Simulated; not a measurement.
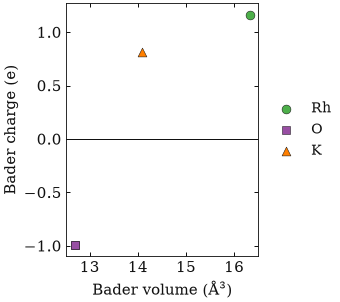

Bader charges of the atoms (positive: electrons lost), against the volumes of their basins.

Structure: KRhO₂, space group R-3m (No. 166), 4 atoms in the cell, a structure borrowed from another compound; a = 3.40 Å, b = 3.40 Å, c = 5.91 Å, α = 106.70°, β = 106.70°, γ = 60.00°.

Level of theory: DFT with HSE06, PAW plane waves, no spin polarisation, 4×4×4 k mesh.

What are the charges by element?

The Bader charges are Rh +1.16 e, K +0.82 e and O −0.99 e. Summed over the cell, Rh gives up most (1.2 e) and O takes most (2.0 e).

Which atoms take the most room?

Rh has the largest basins, 16.3 Å³ on average, and O the smallest, 12.7 Å³.

The structure was built from a prototype or by substitution, so it need not be a known phase. The atoms aren't at rest in this cell (largest force 5.4 eV/Å), so the relaxed material can differ. The cell is at −15 GPa in this functional.

Cost: the run behind this (4 atoms in its input) took 19 s (wall time) on 2 threads (processor not recorded). The program was a development build.
